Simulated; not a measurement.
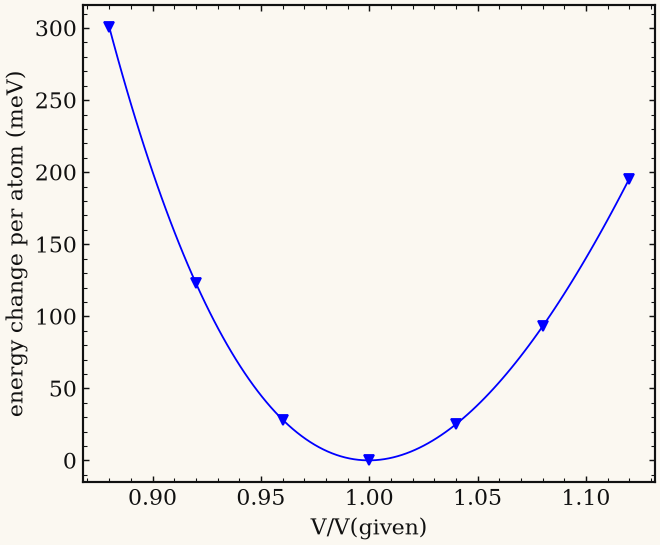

The figure shows the energy change per atom against V/V(given).

Computed with an electronic-structure code: plane-wave DFT, scalar-relativistic PAW made under PBE with cores redone for the functional, no dispersion; the given relaxed cell is scaled uniformly, energy at zero smearing counts from the unscaled cell, pressure at the given Fermi-Dirac smearing is positive in compression. Level: RPBE, no spin polarisation.

### For which of these solids was it computed?
A. Ru, P6/mmm (No. 191), 14.3 Å³/atom
B. Fe, Pm-3m (No. 221), 12.0 Å³/atom
C. Re, P6_3/mmc (No. 194), 15.1 Å³/atom

C, Re: energy change per atom from 0 meV to 301 meV, V0 15.1 Å³/atom, B0 352 GPa. The others give: Fe, energy change per atom from 0 meV to 121 meV, V0 11.93 Å³/atom, B0 193 GPa; Ru, energy change per atom from 0 meV to 224 meV, V0 14.31 Å³/atom, B0 278 GPa.

For Fe, limits of the calculation: held non-magnetic: a magnetic state may lie lower.

Run times: 21 timed runs behind this (RPBE equation of state) took 0.58 to 6.3 s of wall time each (median 3.1 s), on 2 threads of Intel Xeon Platinum 8375C (Ice Lake), where recorded. Some hosts were shared, so the times are rough. The program was a development build.
